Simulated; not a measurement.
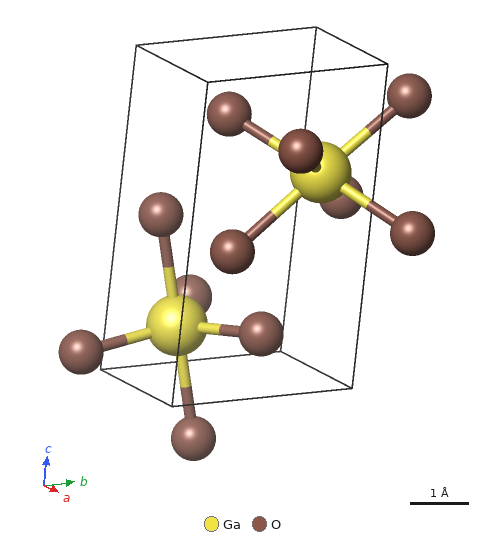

Ball-and-stick representation of a periodic structure, projected slightly off an axis. One cell (the run's own, in a reduced setting) is framed, with atoms on its boundary repeated. Some neighbours outside the box are added.

```
CELL_PARAMETERS angstrom
-1.59328 2.75965 0.00000
-3.18656 0.00000 0.00000
-1.59328 0.91988 6.04562
ATOMIC_POSITIONS crystal
Ga 0.78217 0.78217 0.65348
Ga 0.28222 0.28222 0.15333
O 0.61810 0.61810 0.14570
O 0.39648 0.39648 0.81057
O 0.17085 0.17085 0.48746
```

Run with DFT PBE, scalar-relativistic, plane waves, PAW and these settings: a kinetic-energy cutoff of 420 eV, k-points about 0.19 Å⁻¹ apart, Gaussian smearing of 0.02 eV, no spin polarisation.

State the Bader charges by element.

Ga +1.84 to +1.91 e; O -1.25 e.

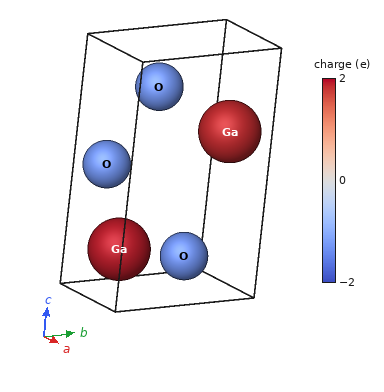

The atoms coloured by those charges.

The structure comes from a structure type filled with these elements by a generator (whether the compound takes this form wasn't checked). Earlier steps of the study may have refined or changed the cell and positions. It went into a calculation with the program.

Timing: the PBE single point behind this (5 atoms in its input) took 1.8 min (wall time) on one thread of Intel Xeon 6975P-C (Granite Rapids), with a peak memory of 0.83 GiB. Launch command: `dft run input.yaml --threads 1 --pin off --max-ram 3072MiB --backend cpu --events-out ev --progress --plain --runs-dir out`. The host was shared, and the program was a development build.
